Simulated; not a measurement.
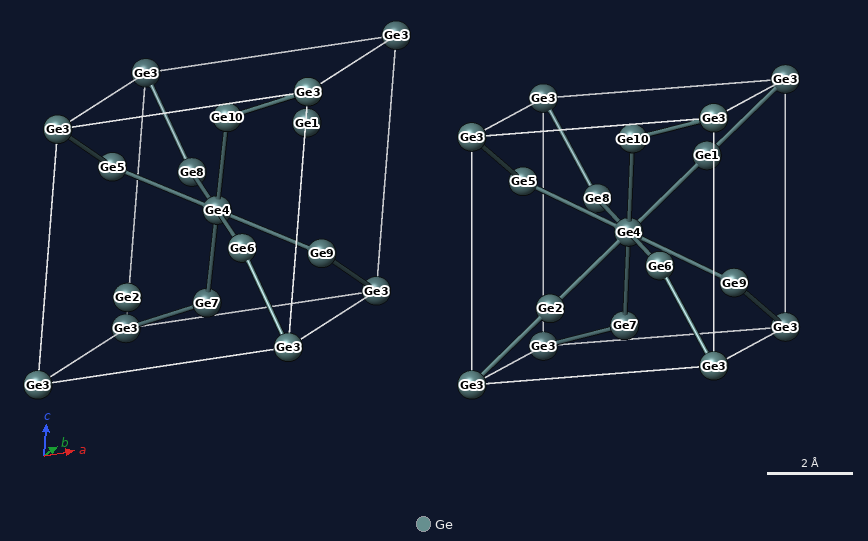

Two geometries of a crystal of Ge (a generated structure, set up in R-3c), drawn at one scale. One is the start of a relaxation, the other its converged end. A ball-and-stick model of the cell of the calculation, seen slightly off an axis.

Theory: DFT PBE, scalar-relativistic, plane waves, PAW. (plane-wave cutoff 420 eV; k-point mesh 6 × 6 × 6; occupations gaussian; smearing width 0.1 eV; no spin polarisation; cell and atoms relaxed; force threshold 0.01 eV/Å; at most 80 steps)

> Which of the two is the end point?

The right one is the relaxed one. The largest moves relative to the cell, 0.043 Å, are those of Ge5, Ge6, Ge7, Ge8, Ge9 and Ge10. Ge8 goes along [0 1 −1]. Cell: a = b = c 6.080 → 5.892 Å (−3.1 %), α 77.0° → 84.8°, β 77.0° → 84.8°, γ 77.0° → 84.8°. Volume −3.6 %. Among the contacts that change: Ge1–Ge3 3.171 → 2.774 Å, Ge1–Ge5 2.621 → 2.709 Å, Ge3–Ge10 2.691 → 2.777 Å. Bond angles that change, for instance: Ge5–Ge4–Ge6 105.6° → 109.5°, Ge5–Ge4–Ge8 74.4° → 70.5°, Ge3–Ge9–Ge4 128.8° → 125.9°. The space group stays R-3c (No. 167). Over 6 accepted moves (8 points after the start) the energy falls by 11.4 meV per atom. Largest force component: 0.0014 eV/Å at the start, 0.0012 eV/Å at the end. Pressure: −0.03 GPa at the start and 0.01 GPa at the end. The line search rejected the trial step at point 4 of the run, counted from 0. At 1 point the geometry stayed and the basis and grid were re-selected for the new cell (energy shift of less than 0.05 meV per atom at most each time).

The PBE cell relaxation behind this (10 atoms in its input) took 11 min on one thread of Intel Xeon at 2.5 GHz (Skylake/Cascade Lake), with a peak memory of 0.73 GiB. The command was `dft run input.yaml --threads 1 --pin off --max-ram 2560MiB --backend cpu --events-out ev --progress --plain --runs-dir out`. The host was shared with other jobs. The program was a development build.
